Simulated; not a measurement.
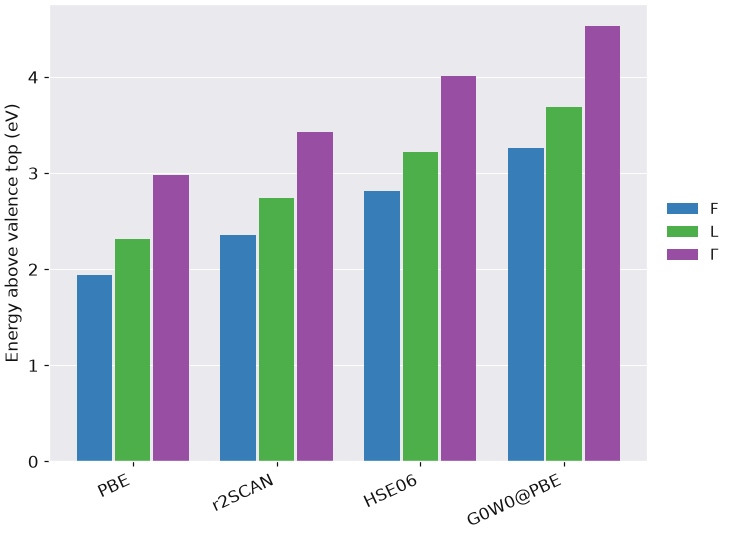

Lowest conduction level at each named k point, counted from the valence-band top at Γ, by several methods on one cell of KYSe2, space group R-3m, 4 atoms in the primitive cell, relaxed with r2SCAN; a = 4.200 Å, c = 22.831 Å (hexagonal axes). All runs are without spin-orbit coupling and carry no moments. The names follow the standardised cell of this lattice; in reduced coordinates of the cell that was run, F is (0.5, 0, 0.5) and L is (0.5, 0, 0).

Question: Does G0W0@PBE shift these levels rigidly from PBE?

Answer: The shifts are +1.32 eV at F, +1.38 eV at L and +1.55 eV at Γ, and at points that aren't plotted +1.55 eV (Z): over the named points that both runs hold, a spread of 0.23 eV on a mean of 1.45 eV, so one shift describes them only roughly.

Question: How do the methods rank at F?

Answer: From low to high: PBE 1.94, r2SCAN 2.36, HSE06 2.81, G0W0@PBE 3.26 eV.

Question: Do the methods agree on which of these conduction levels is lowest?

Answer: Yes: all put it at F.

| method | program | F (eV) | L (eV) | Γ (eV) |
| --- | --- | --- | --- | --- |
| PBE | unnamed code | 1.94 | 2.31 | 2.98 |
| r2SCAN | unnamed code | 2.36 | 2.74 | 3.43 |
| HSE06 | unnamed code | 2.81 | 3.22 | 4.01 |
| G0W0@PBE | unnamed code | 3.26 | 3.69 | 4.53 |

Settings. PBE: built-in PAW set, 8×8×8 k mesh, 420 eV cutoff, Fermi-Dirac smearing of 0.02 eV. r2SCAN: built-in PAW set, 8×8×8 k mesh, 500 eV cutoff, fixed occupations. HSE06: built-in PAW set, 6×6×6 k mesh, 420 eV cutoff, fixed occupations. G0W0@PBE: PBE, built-in PAW set, 4×4×4 k mesh, 420 eV cutoff, fixed occupations, G0W0 with empty bands 437, screening cutoff 140 eV and frequency treatment contour deformation.

Spin-orbit coupling is left out, which matters for Se. The cell was built by a generator and needn't be a form met in nature. LDA, GGA and most meta-GGA functionals understate gaps. r2SCAN and HSE06: the PAW data sets were made with another functional. G0W0@PBE: the k mesh is coarse, so the values aren't converged. The names follow the standardised cell of this lattice; in reduced coordinates of the cell that was run, Z is (0.5, 0.5, 0.5). The GW values are at finite bands, cutoffs and mesh, short of the basis limit.

Time and hardware: 4 timed runs behind this (inputs of 4 atoms) needed 4.2 s to 10 min of wall time each, on 2 to 4 threads of Arm Neoverse V1 or Arm Neoverse V2. Of these: PBE single point, 4.2 s on 4 threads; r2SCAN single point, 12 s on 4 threads; HSE06 single point, 4.5 min on 4 threads. Launch command of the longest: `dft run input.yaml --threads 2 --pin off --max-ram 3686MiB --backend cpu --events-out ev --progress --plain --runs-dir out`. This isn't a like-for-like benchmark. The hosts were shared, so the times are rough. The program was a development build.
